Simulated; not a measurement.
Field-gradient calculation, with input and output: WO$_{3}$ (part 2 of 2)

WO$_{3}$ (P6/mmm, 12 atoms in the cell); DFT, PBE, plane-wave PAW, default files, with spin-orbit coupling; cutoff 420 eV, 5×5×8 k-mesh, Fermi–Dirac smearing of 0.02 eV. It belongs to a series of runs on one base structure; here: spin-orbit coupling at the relaxed positions.

Geometry of the input (Å; fractional positions):
```
7.2980  0.0000  0.0000
-3.6490  6.3203  0.0000
0.0000  0.0000  3.8990
W  0.5000  0.0000  0.0000
W  0.5000  0.5000  0.0000
W  0.0000  0.5000  0.0000
O  0.5000  0.0000  0.5000
O  0.5000  0.5000  0.5000
O  0.0000  0.5000  0.5000
O  0.2116  0.4231  0.0000
O  0.7884  0.2116  0.0000
O  0.5769  0.7884  0.0000
O  0.7884  0.5769  0.0000
O  0.2116  0.7884  0.0000
O  0.4231  0.2116  0.0000
```

**Output, continued**
```
  k-point 0: bands = ["-69.6638", "-69.6638", "-69.6622", "-69.6622", "-69.6622", "-69.6622", "-41.0964", "-41.0964", "-41.0938", "-41.0938", "-41.0751", "-41.0751", "-31.4827", "-31.4827", "-31.4630", "-31.4630", "-31.3663", "-31.3663", "-31.2975", "-31.2975", "-31.2950", "-31.2950", "-31.2762", "-31.2762", "-13.6235", "-13.6235", "-13.1144", "-13.1144", "-13.1137", "-13.1137", "-12.4016", "-12.4016", "-12.4015", "-12.4015", "-12.3847", "-12.3847", "-11.7212", "-11.7212", "-11.6166", "-11.6166", "-11.3624", "-11.3624", "-2.1970", "-2.1970", "-2.0328", "-2.0328", "-1.9940", "-1.9940", "-0.8202", "-0.8202", "1.0760", "1.0760", "1.2341", "1.2341", "1.3153", "1.3153", "1.4025", "1.4025", "1.7571", "1.7571", "2.2075", "2.2075", "2.2738", "2.2738", "2.3452", "2.3452", "2.3892", "2.3892", "2.4506", "2.4506", "2.5361", "2.5361", "2.6465", "2.6465", "3.3388", "3.3388", "3.3769", "3.3769", "3.5051", "3.5051", "3.6143", "3.6143", "3.7069", "3.7069", "3.7488", "3.7488", "3.7499", "3.7499", "3.9190", "3.9190", "4.0655", "4.0655", "4.0959", "4.0959", "4.1277", "4.1277", "5.5620", "5.5620", "5.5791", "5.5791", "5.8795", "5.8795", "7.2262", "7.2262", "7.6388", "7.6388", "9.0110", "9.0110", "9.0710", "9.0710", "9.1070", "9.1070", "9.5812", "9.5812", "10.9338", "10.9338", "10.9349", "10.9349", "10.9754", "10.9754"]
  k-point 1: bands = ["-69.6638", "-69.6638", "-69.6621", "-69.6621", "-69.6621", "-69.6621", "-41.0971", "-41.0971", "-41.0945", "-41.0945", "-41.0758", "-41.0758", "-31.4823", "-31.4823", "-31.4631", "-31.4631", "-31.3684", "-31.3684", "-31.3027", "-31.3027", "-31.3023", "-31.3023", "-31.2840", "-31.2840", "-13.5946", "-13.5946", "-13.0989", "-13.0989", "-13.0981", "-13.0981", "-12.2695", "-12.2695", "-12.2639", "-12.2639", "-12.2568", "-12.2568", "-11.7048", "-11.7048", "-11.6061", "-11.6061", "-11.3581", "-11.3581", "-2.1957", "-2.1957", "-2.0314", "-2.0314", "-1.9927", "-1.9927", "-0.8101", "-0.8101", "0.6567", "0.6567", "0.8743", "0.8743", "0.9458", "0.9458", "1.1380", "1.1380", "1.5884", "1.5884", "1.8304", "1.8304", "2.1137", "2.1137", "2.2221", "2.2221", "2.4062", "2.4062", "2.4115", "2.4115", "2.4163", "2.4163", "2.4755", "2.4755", "3.3765", "3.3765", "3.4972", "3.4972", "3.5273", "3.5273", "3.5335", "3.5335", "3.5375", "3.5375", "3.5414", "3.5414", "3.6572", "3.6572", "3.7391", "3.7391", "3.7790", "3.7790", "3.7939", "3.7939", "3.8243", "3.8243", "6.2604", "6.2604", "6.2625", "6.2625", "6.5192", "6.5192", "7.2461", "7.2461", "7.6477", "7.6477", "9.1343", "9.1343", "9.1947", "9.1947", "9.2527", "9.2527", "9.7600", "9.7600", "11.5316", "11.5316", "11.5481", "11.5481", "11.6659", "11.6659"]
  k-point 2: bands = ["-69.6638", "-69.6638", "-69.6621", "-69.6621", "-69.6621", "-69.6621", "-41.0989", "-41.0989", "-41.0963", "-41.0963", "-41.0776", "-41.0776", "-31.4815", "-31.4815", "-31.4636", "-31.4636", "-31.3757", "-31.3757", "-31.3195", "-31.3195", "-31.3132", "-31.3132", "-31.3028", "-31.3028", "-13.5388", "-13.5388", "-13.0733", "-13.0733", "-13.0725", "-13.0725", "-11.9631", "-11.9631", "-11.9152", "-11.9152", "-11.9062", "-11.9062", "-11.6096", "-11.6096", "-11.5543", "-11.5543", "-11.3461", "-11.3461", "-2.1927", "-2.1927", "-2.0302", "-2.0302", "-1.9920", "-1.9920", "-0.7862", "-0.7862", "0.0245", "0.0245", "0.0988", "0.0988", "0.2442", "0.2442", "0.3659", "0.3659", "0.3706", "0.3706", "0.4305", "0.4305", "1.9895", "1.9895", "1.9998", "1.9998", "2.3119", "2.3119", "2.4301", "2.4301", "2.4750", "2.4750", "2.5144", "2.5144", "2.7394", "2.7394", "2.8675", "2.8675", "2.8720", "2.8720", "3.0005", "3.0005", "3.3244", "3.3244", "3.3269", "3.3269", "3.6319", "3.6319", "3.7701", "3.7701", "4.3385", "4.3385", "4.3797", "4.3797", "4.4124", "4.4124", "7.1046", "7.1046", "7.3826", "7.3826", "7.5249", "7.5249", "7.5477", "7.5477", "7.7565", "7.7565", "9.4751", "9.4751", "9.5066", "9.5066", "9.5541", "9.5541", "10.0104", "10.0104", "12.1571", "12.1571", "12.3034", "12.3034", "12.4491", "12.4491"]
  k-point 24: bands = ["-69.6630", "-69.6630", "-69.6627", "-69.6627", "-69.6620", "-69.6620", "-41.1001", "-41.1001", "-41.0922", "-41.0922", "-41.0880", "-41.0880", "-31.4631", "-31.4631", "-31.4234", "-31.4234", "-31.3961", "-31.3961", "-31.3644", "-31.3644", "-31.3507", "-31.3507", "-31.3358", "-31.3358", "-13.1383", "-13.1383", "-12.8069", "-12.8069", "-12.5891", "-12.5891", "-12.2687", "-12.2687", "-12.1414", "-12.1414", "-11.7214", "-11.7214", "-11.2386", "-11.2386", "-11.2091", "-11.2091", "-11.1471", "-11.1471", "-1.7692", "-1.7692", "-1.5552", "-1.5552", "-1.5528", "-1.5528", "-1.4533", "-1.4533", "-0.7661", "-0.7661", "-0.5250", "-0.5250", "-0.2483", "-0.2483", "0.0464", "0.0464", "0.1136", "0.1136", "0.1413", "0.1413", "0.4747", "0.4747", "0.6102", "0.6102", "0.7139", "0.7139", "0.7709", "0.7709", "0.9108", "0.9108", "1.4443", "1.4443", "1.9442", "1.9442", "2.0654", "2.0654", "3.3810", "3.3810", "3.4756", "3.4756", "3.9153", "3.9153", "4.0052", "4.0052", "4.0894", "4.0894", "4.2625", "4.2625", "4.5785", "4.5785", "4.6754", "4.6754", "4.8788", "4.8788", "7.5501", "7.5501", "8.6804", "8.6804", "8.8380", "8.8380", "9.0611", "9.0611", "9.1680", "9.1680", "9.2723", "9.2723", "9.5831", "9.5831", "9.7589", "9.7589", "10.1981", "10.1981", "13.0901", "13.0901", "14.1178", "14.1178", "14.3160", "14.3160"]
--- Löwdin populations: 12 sites ---
  site symbol       q [e]
     0      W     12.0969
     1      W     12.0969
     2      W     12.0969
     3      O      6.6161
     4      O      6.6161
     5      O      6.6161
     6      O      6.5656
     7      O      6.5656
     8      O      6.5656
     9      O      6.5656
    10      O      6.5656
    11      O      6.5656
  spilling = 0.004868 (of n_electrons = 96.000000)
```

**File populations.tsv**
```
# site	symbol	l	j	q
# orbitals = lowdin
# n_electrons = 96.000000
# spilling = 0.004868
0	W	0_5S	0.5	1.976901
0	W	0_6S	0.5	0.459114
0	W	1_5P	0.5	1.995927
0	W	1_5P	1.5	3.987995
0	W	2_5D	1.5	1.543238
0	W	2_5D	2.5	2.133771
1	W	0_5S	0.5	1.976901
1	W	0_6S	0.5	0.459114
1	W	1_5P	0.5	1.995927
1	W	1_5P	1.5	3.987995
1	W	2_5D	1.5	1.543238
1	W	2_5D	2.5	2.133771
2	W	0_5S	0.5	1.976901
2	W	0_6S	0.5	0.459114
2	W	1_5P	0.5	1.995927
2	W	1_5P	1.5	3.987995
2	W	2_5D	1.5	1.543238
2	W	2_5D	2.5	2.133771
3	O	0_2S	0.5	1.757971
3	O	1_2P	0.5	1.631800
3	O	1_2P	1.5	3.226300
4	O	0_2S	0.5	1.757971
4	O	1_2P	0.5	1.631800
4	O	1_2P	1.5	3.226300
5	O	0_2S	0.5	1.757971
5	O	1_2P	0.5	1.631800
5	O	1_2P	1.5	3.226300
6	O	0_2S	0.5	1.743365
6	O	1_2P	0.5	1.620185
6	O	1_2P	1.5	3.202053
7	O	0_2S	0.5	1.743365
7	O	1_2P	0.5	1.620185
7	O	1_2P	1.5	3.202053
8	O	0_2S	0.5	1.743365
8	O	1_2P	0.5	1.620185
8	O	1_2P	1.5	3.202053
9	O	0_2S	0.5	1.743365
9	O	1_2P	0.5	1.620185
9	O	1_2P	1.5	3.202053
10	O	0_2S	0.5	1.743365
10	O	1_2P	0.5	1.620185
10	O	1_2P	1.5	3.202053
11	O	0_2S	0.5	1.743365
11	O	1_2P	0.5	1.620185
11	O	1_2P	1.5	3.202053
```

**File rho_z.tsv**
```
# z_ang	rho[e/angstrom^3]	m_x[e/angstrom^3]	m_y[e/angstrom^3]	m_z[e/angstrom^3]	m_norm[e/angstrom^3]
# format = dft-planar-average/11
# lattice	7.298000000	0.000000000	0.000000000
# lattice	-3.649000000	6.320253397	0.000000000
# lattice	0.000000000	0.000000000	3.899000000
# sites	12
# site	74	3.649000000	0.000000000	0.000000000
# site	74	1.824500000	3.160126698	0.000000000
# site	74	-1.824500000	3.160126698	0.000000000
# site	8	3.649000000	0.000000000	1.949500000
# site	8	1.824500000	3.160126698	1.949500000
# site	8	-1.824500000	3.160126698	1.949500000
# site	8	0.000000000	2.674323229	0.000000000
# site	8	4.981968145	1.337161615	0.000000000
# site	8	1.332968145	4.983091782	0.000000000
# site	8	3.649000000	3.645930167	0.000000000
# site	8	-1.332968145	4.983091782	0.000000000
# site	8	2.316031855	1.337161615	0.000000000
0.000000	1.535648e0	0.000000e0	0.000000e0	0.000000e0	0.000000e0
0.144407	1.452880e0	0.000000e0	0.000000e0	0.000000e0	0.000000e0
0.288815	1.215615e0	0.000000e0	0.000000e0	0.000000e0	0.000000e0
0.433222	8.845144e-1	0.000000e0	0.000000e0	0.000000e0	0.000000e0
0.577630	5.676293e-1	0.000000e0	0.000000e0	0.000000e0	0.000000e0
0.722037	3.400302e-1	0.000000e0	0.000000e0	0.000000e0	0.000000e0
0.866444	2.085971e-1	0.000000e0	0.000000e0	0.000000e0	0.000000e0
1.010852	1.497269e-1	0.000000e0	0.000000e0	0.000000e0	0.000000e0
1.155259	1.368774e-1	0.000000e0	0.000000e0	0.000000e0	0.000000e0
1.299667	1.566803e-1	0.000000e0	0.000000e0	0.000000e0	0.000000e0
1.444074	2.100843e-1	0.000000e0	0.000000e0	0.000000e0	0.000000e0
1.588481	2.938969e-1	0.000000e0	0.000000e0	0.000000e0	0.000000e0
1.732889	3.825755e-1	0.000000e0	0.000000e0	0.000000e0	0.000000e0
1.877296	4.393863e-1	0.000000e0	0.000000e0	0.000000e0	0.000000e0
2.021704	4.393863e-1	0.000000e0	0.000000e0	0.000000e0	0.000000e0
2.166111	3.825755e-1	0.000000e0	0.000000e0	0.000000e0	0.000000e0
2.310519	2.938969e-1	0.000000e0	0.000000e0	0.000000e0	0.000000e0
2.454926	2.100843e-1	0.000000e0	0.000000e0	0.000000e0	0.000000e0
2.599333	1.566803e-1	0.000000e0	0.000000e0	0.000000e0	0.000000e0
2.743741	1.368774e-1	0.000000e0	0.000000e0	0.000000e0	0.000000e0
2.888148	1.497269e-1	0.000000e0	0.000000e0	0.000000e0	0.000000e0
3.032556	2.085971e-1	0.000000e0	0.000000e0	0.000000e0	0.000000e0
3.176963	3.400302e-1	0.000000e0	0.000000e0	0.000000e0	0.000000e0
3.321370	5.676293e-1	0.000000e0	0.000000e0	0.000000e0	0.000000e0
3.465778	8.845144e-1	0.000000e0	0.000000e0	0.000000e0	0.000000e0
3.610185	1.215615e0	0.000000e0	0.000000e0	0.000000e0	0.000000e0
3.754593	1.452880e0	0.000000e0	0.000000e0	0.000000e0	0.000000e0
```

**File v_z.tsv**
```
# z_ang	v_es[eV]	v_tot_of_output_density[eV]	b_x_of_output_density[eV]	b_y_of_output_density[eV]	b_z_of_output_density[eV]	v_es_of_output_density[eV]
# format = dft-planar-average/11
# xc	pbe
# density_cutoff_ev	1680
# datasets	W=:simpson_from_first_knot:soft	O=:simpson_from_first_knot:soft
# lattice	7.298000000	0.000000000	0.000000000
# lattice	-3.649000000	6.320253397	0.000000000
# lattice	0.000000000	0.000000000	3.899000000
# sites	12
# site	74	3.649000000	0.000000000	0.000000000
# site	74	1.824500000	3.160126698	0.000000000
# site	74	-1.824500000	3.160126698	0.000000000
# site	8	3.649000000	0.000000000	1.949500000
# site	8	1.824500000	3.160126698	1.949500000
# site	8	-1.824500000	3.160126698	1.949500000
# site	8	0.000000000	2.674323229	0.000000000
# site	8	4.981968145	1.337161615	0.000000000
# site	8	1.332968145	4.983091782	0.000000000
# site	8	3.649000000	3.645930167	0.000000000
# site	8	-1.332968145	4.983091782	0.000000000
# site	8	2.316031855	1.337161615	0.000000000
0.000000	-9.917209e0	-2.454884e1	0.000000e0	0.000000e0	0.000000e0	-9.917264e0
0.144407	-9.075874e0	-2.346012e1	0.000000e0	0.000000e0	0.000000e0	-9.075926e0
0.288815	-6.674609e0	-2.031405e1	0.000000e0	0.000000e0	0.000000e0	-6.674656e0
0.433222	-3.249453e0	-1.568862e1	0.000000e0	0.000000e0	0.000000e0	-3.249492e0
0.577630	8.421568e-1	-1.006035e1	0.000000e0	0.000000e0	0.000000e0	8.421257e-1
0.722037	4.454643e0	-4.862004e0	0.000000e0	0.000000e0	0.000000e0	4.454621e0
0.866444	6.832007e0	-1.184178e0	0.000000e0	0.000000e0	0.000000e0	6.831995e0
1.010852	8.485691e0	1.258514e0	0.000000e0	0.000000e0	0.000000e0	8.485691e0
1.155259	9.556045e0	2.876386e0	0.000000e0	0.000000e0	0.000000e0	9.556058e0
1.299667	9.918395e0	3.480687e0	0.000000e0	0.000000e0	0.000000e0	9.918421e0
1.444074	9.462582e0	3.019096e0	0.000000e0	0.000000e0	0.000000e0	9.462619e0
1.588481	8.766804e0	2.196484e0	0.000000e0	0.000000e0	0.000000e0	8.766851e0
1.732889	8.103910e0	1.395872e0	0.000000e0	0.000000e0	0.000000e0	8.103963e0
1.877296	7.687771e0	9.086414e-1	0.000000e0	0.000000e0	0.000000e0	7.687828e0
2.021704	7.687771e0	9.086414e-1	0.000000e0	0.000000e0	0.000000e0	7.687828e0
2.166111	8.103910e0	1.395872e0	0.000000e0	0.000000e0	0.000000e0	8.103963e0
2.310519	8.766804e0	2.196484e0	0.000000e0	0.000000e0	0.000000e0	8.766851e0
2.454926	9.462582e0	3.019096e0	0.000000e0	0.000000e0	0.000000e0	9.462619e0
2.599333	9.918395e0	3.480687e0	0.000000e0	0.000000e0	0.000000e0	9.918421e0
2.743741	9.556045e0	2.876386e0	0.000000e0	0.000000e0	0.000000e0	9.556058e0
2.888148	8.485691e0	1.258514e0	0.000000e0	0.000000e0	0.000000e0	8.485691e0
3.032556	6.832007e0	-1.184178e0	0.000000e0	0.000000e0	0.000000e0	6.831995e0
3.176963	4.454643e0	-4.862004e0	0.000000e0	0.000000e0	0.000000e0	4.454621e0
3.321370	8.421568e-1	-1.006035e1	0.000000e0	0.000000e0	0.000000e0	8.421257e-1
3.465778	-3.249453e0	-1.568862e1	0.000000e0	0.000000e0	0.000000e0	-3.249492e0
3.610185	-6.674609e0	-2.031405e1	0.000000e0	0.000000e0	0.000000e0	-6.674656e0
3.754593	-9.075874e0	-2.346012e1	0.000000e0	0.000000e0	0.000000e0	-9.075926e0
```

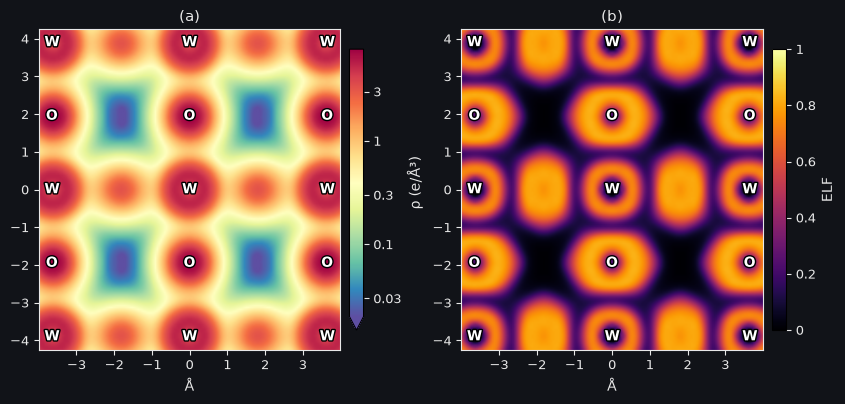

**Figure 1.** (a) valence charge density (pseudo); (b) ELF on the (100) plane of the conventional cell. Atoms in the plane: W and O. W–O (1.95 Å): the density is about 0.99 e/Å³ at the midpoint; the ELF peaks at about 0.80 in the valence shell of O, 0.6 Å from its nucleus, and drops to about 0.20 between the two atoms. Away from the nuclei the density in this plane falls to 0.02 e/Å³ at its lowest. The strong features right at W lie inside the PAW spheres (semicore, d or f shells) and say nothing about bonding. The fields are those of the smooth PAW valence density.

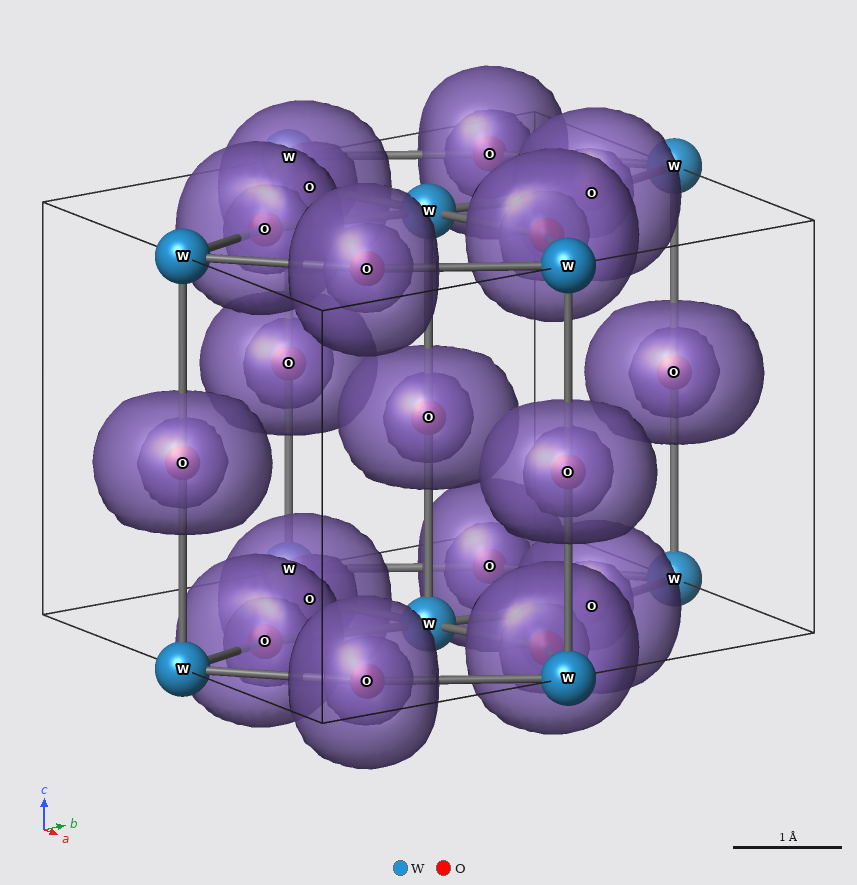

**Figure 2.** Isosurface of the ELF at 0.75 (purple), seen slightly off an axis. Only the valence region is drawn (cores and ρ < 0.01 e/Å³ removed). Sticks mark near contacts. The outline is the cell set on symmetry axes. Along the contacts the grid gives the following. W–O (1.89 Å): the ELF peaks at about 0.80 in the valence shell of O, 0.5 Å from its nucleus, and drops to about 0.25 between the two atoms. W–O (1.95 Å): the ELF peaks at about 0.80 in the valence shell of O, 0.6 Å from its nucleus, and drops to about 0.20 between the two atoms.

Run time: the run behind this (12 atoms in its input) took 48 s of wall time on 4 threads of Arm Neoverse V2, with a peak memory of 1.8 GiB. The command was `dft run input.yaml --threads 4 --pin off --max-ram 8192MiB --backend cpu --events-out ev --progress --plain --runs-dir out`. The host was shared with other jobs. The program was a development build.
